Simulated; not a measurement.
# Co: 6 runs along one coordinate

System: Co (2 atoms in the cell).
Method: DFT, PBEsol, plane waves (420 eV) with PAW, scalar-relativistic, spin-polarised.

The 6 runs differ only in the geometry, by an even scaling of the cell at fixed fractional positions.

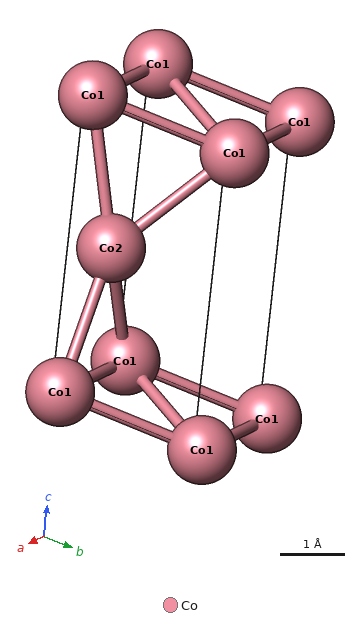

Figure 1. The structure of run 4 (ball-and-stick view of the cell of the calculation, seen slightly off an axis; atoms are numbered from 1 in the order of the input).

### Input of run 4
```yaml
crystal:
  lattice:
    - [-1.6525510019, 1.3577880725, 1.2111438486]
    - [1.3577880725, -1.6525510019, 1.2111438486]
    - [3.0618065743, 3.0618065743, -1.7510026936]
  atoms:
    - { symbol: Co, position: [0.958443453, 0.041556547, 1.0], spin: 1.639 }
    - { symbol: Co, position: [0.791556547, 0.208443453, 0.5], spin: 1.639 }
hamiltonian:
  xc: pbesol
  pseudopotentials:
    kind: paw
    paw:
      Co: "pseudopotentials/Co.paw"
basis:
  ecutwfc: 420
  fft_grid_basis: typed
kpoints:
  mp_grid: { grid: [19, 19, 9], shift: [0, 0, 0] }
magnetization:
  spin_polarized: true
scf:
  occupations: { method: fermi_dirac, width: 0.05 }
  lower_state_search: "off"
output:
  stress: true
```

Lattice vectors (Å) and fractional positions of run 4:
```
  -1.652551    1.357788    1.211144
   1.357788   -1.652551    1.211144
   3.061807    3.061807   -1.751003
Co  0.958443  0.041557  1.000000
Co  0.791557  0.208443  0.500000
```

Run 2 differs from it as follows:
```diff
-    - [-1.6525510019, 1.3577880725, 1.2111438486]
-    - [1.3577880725, -1.6525510019, 1.2111438486]
-    - [3.0618065743, 3.0618065743, -1.7510026936]
+    - [-1.6072526392, 1.3205695077, 1.1779449741]
+    - [1.3205695077, -1.6072526392, 1.1779449741]
+    - [2.9778788622, 2.9778788622, -1.7030056545]
```

### Results, with one run withheld

| run | volume per atom (Å³) | free energy per atom, from the lowest run given (meV) | pressure (GPa) |
| --- | --- | --- | --- |
| 1 | 9.140 | 141.86 | 41.79 |
| 2 | 9.555 | ? | ? |
| 3 | 9.971 | 12.33 | 10.45 |
| 4 | 10.386 | 0.00 | −0.46 |
| 5 | 10.802 | 12.67 | −8.98 |
| 6 | 11.633 | 93.46 | −21.26 |

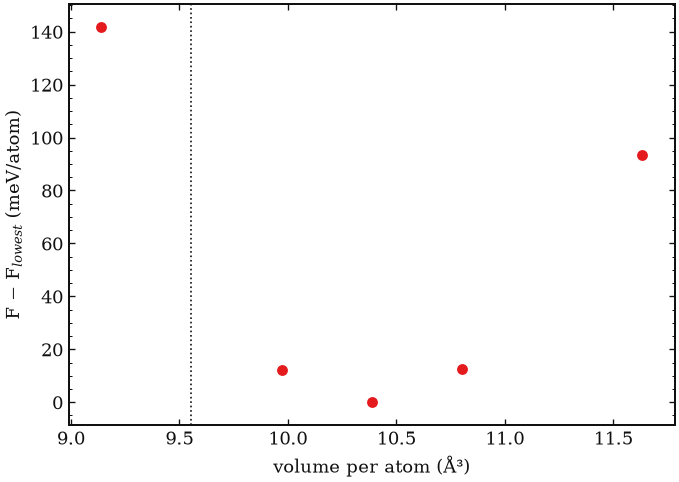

Figure 2. Free energy per atom of the runs given; the dotted line marks run 2.

Estimate the energy of run 2 from the others.

A cubic polynomial in V^(−2/3) (the Birch–Murnaghan form), fitted to the 5 runs given, misses them by at most 0.06 meV per atom. With x = V^(−2/3) − 0.21082 Å⁻², it reads F = 0.014906 + 396.6 x + 4.0247e+05 x² + 9.1514e+05 x³ (meV per atom). At run 2 it gives 56.83 meV per atom, and the run itself gives 56.80. The slope of the fit gives a pressure −dF/dV of 24.35 GPa there, and the run prints 24.40 GPa. The two needn't agree exactly: the fit is approximate, and the printed stress carries an error of its own. The fit has its minimum at 10.367 Å³ per atom, where V d²F/dV² gives 244 GPa. Cell shape and fractional positions are held, so this is the stiffness under even scaling; the relaxed bulk modulus wasn't computed.

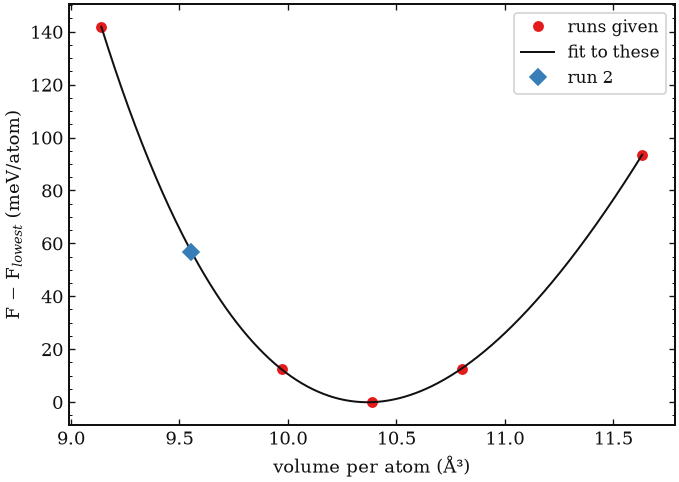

Figure 3. The fit and the withheld run.

### Output, shortened to warnings, some set-up lines, iterations and results (run 2)
```
Warning: [file] the record states the generating functional pbe (its physics header spells it `PBE`), which answers neither for hamiltonian.xc's functional nor for the pbesol family's — results may be inconsistent (PPs are generated against a specific XC)
Basis set: ecut = 420 eV, 373 PW (Γ)
Symmetry: 4 space group operations
k-points: 860 of 3249
Initial density: superposition of atomic densities (chi_scale 0.1, normalization cell)
[...]
SCF iter   1: F=—  HF=-10185.929158 eV  |F-HF|=—  |Δ(HF+E_count)|=         —  Δρ=6.58e-2 (↑3.30e-2 ↓6.58e-2)  dr2=8.54e-1  dr2_m=1.10e-1  M=2.871 μB ∫|m|=2.927 μB  β_m=0.30  …
SCF iter   2: F=—  HF=-10185.828295 eV  |F-HF|=—  |Δ(HF+E_count)|=   1.01e-1  Δρ=3.65e-2 (↑1.47e-2 ↓3.65e-2)  dr2=1.08e-1  dr2_m=9.70e-2  M=2.927 μB ∫|m|=3.014 μB  β_m=1.00  …
SCF iter   3: F=—  HF=-10185.815973 eV  |F-HF|=—  |Δ(HF+E_count)|=   1.23e-2  Δρ=1.03e-2 (↑7.73e-3 ↓1.03e-2)  dr2=7.79e-3  dr2_m=1.17e-2  M=2.933 μB ∫|m|=3.108 μB  β_m=1.00  …
SCF iter   4: F=—  HF=-10185.830783 eV  |F-HF|=—  |Δ(HF+E_count)|=   1.48e-2  Δρ=6.72e-3 (↑6.72e-3 ↓7.90e-4)  dr2=4.17e-3  dr2_m=1.99e-3  M=2.953 μB ∫|m|=3.151 μB  β_m=1.00  …
SCF iter   5: F=—  HF=-10185.849279 eV  |F-HF|=—  |Δ(HF+E_count)|=   1.85e-2  Δρ=4.11e-3 (↑4.11e-3 ↓5.80e-4)  dr2=1.50e-3  dr2_m=8.18e-4  M=2.969 μB ∫|m|=3.176 μB  β_m=1.00  …
SCF iter   6: F=—  HF=-10185.861325 eV  |F-HF|=—  |Δ(HF+E_count)|=   1.20e-2  Δρ=2.33e-3 (↑2.33e-3 ↓6.27e-4)  dr2=3.60e-4  dr2_m=3.66e-4  M=2.980 μB ∫|m|=3.194 μB  β_m=0.30  …
SCF iter   7: F=—  HF=-10185.869449 eV  |F-HF|=—  |Δ(HF+E_count)|=   8.12e-3  Δρ=2.34e-3 (↑2.34e-3 ↓1.47e-3)  dr2=9.23e-5  dr2_m=6.32e-4  M=2.988 μB ∫|m|=3.205 μB  β_m=0.65  …
SCF iter   8: F=—  HF=-10185.878373 eV  |F-HF|=—  |Δ(HF+E_count)|=   8.92e-3  Δρ=2.89e-3 (↑2.89e-3 ↓3.50e-4)  dr2=7.23e-4  dr2_m=4.11e-4  M=3.013 μB ∫|m|=3.243 μB  β_m=0.73  …
SCF iter   9: F=—  HF=-10185.878728 eV  |F-HF|=—  |Δ(HF+E_count)|=   3.54e-4  Δρ=2.85e-3 (↑1.70e-3 ↓2.85e-3)  dr2=2.02e-3  dr2_m=6.15e-5  M=3.015 μB ∫|m|=3.248 μB  β_m=0.57  …
SCF iter  10: F=—  HF=-10185.878283 eV  |F-HF|=—  |Δ(HF+E_count)|=   4.45e-4  Δρ=1.65e-4 (↑1.38e-4 ↓1.65e-4)  dr2=7.97e-8  dr2_m=4.02e-6  M=3.016 μB ∫|m|=3.250 μB  β_m=0.79  …
SCF iter  11: F=—  HF=-10185.878284 eV  |F-HF|=—  |Δ(HF+E_count)|=   9.32e-7  Δρ=3.01e-5 (↑2.79e-5 ↓3.01e-5)  dr2=2.10e-7  dr2_m=5.11e-8  M=3.016 μB ∫|m|=3.251 μB  β_m=0.89  …
SCF iter  12: F=-10185.878284 eV  HF=-10185.878284 eV  |F-HF|=1.02e-10  |Δ(HF+E_count)|=   2.79e-9  Δρ=2.53e-6 (↑2.53e-6 ↓1.49e-6)  dr2=1.30e-10  dr2_m=6.81e-10  M=3.016 μB …
SCF 1 converged in 12 iterations: F = -10185.878284 eV  dr2 = 1.30e-10
SCF converged after 12 iterations
Magnetization: 3.0163 μB (18.5081 up, 15.4919 down)
Absolute magnetization: 3.2524 μB (∫|ρ↑−ρ↓|, with the PAW one-centre terms)
Spin contamination: 0.0366 ħ² per cell (⟨S²⟩ above its minimum at these occupations)
Per-site moments (μB) at R_I (Å): [(1.5626924647780762, 0.9787848700498691), (1.5626924647780758, 0.9787848700498691)]
Free energy (F): -10185.878284 eV
Harris-Foulkes:  -10185.878284 eV  (|F-HF|=1.02e-10)
Internal energy: -10185.865969 eV  (E = F + TS)
E sigma→0 (E₀):  -10185.872126 eV
Entropy (-TS):   -0.012315 eV (-6.157 meV/atom)
Fermi energy:    21.522584 eV
--- Per-component energies (eV) ---
  E_band       = -394.090768
  E_kinetic    = 916.140363
  E_local      = -5298.071064  (includes V_loc(G=0)·N_el)
  E_nonlocal   = 911.471418
  E_hartree    = 2232.886988
  E_xc         = -318.553899
  E_vxc        = -413.107160  (∫ρ·V_xc dr)
  E_paw        = -2966.254945  (= ΣΔE_a)
  E_vpaw       = -976.297421  (= ΣTr[D̂ρ^β])
  E_aug_tail   = 0.000115  (compensation charges beyond the density's cutoff)
  E_ewald      = -5663.861783
  E_core_change = 0.376838  (= ΣΔE_core)
  E_smearing   = -0.012315  (= −TS)
  E_closure    = 0.000000  (closes the sum)
  Σ components = -10185.878284   (vs F -10185.878284, Δ=0.00e0)
--- Stress (GPa, compression-positive) ---
       24.407773       0.030771       0.018788
        0.030771      24.407773       0.018788
        0.018788       0.018788      24.397306
  P = ⅓ Tr σ = 24.4043 GPa (244.043 kbar)
```

Warnings of the run: the PAW datasets were made with another functional.

Timing: 6 timed runs behind this (PBEsol equation of state; inputs of 2 atoms) took 34 to 50 s of wall time each (median 39 s), on 2 threads of Arm Neoverse V1. The hosts were shared, and the program was a development build.
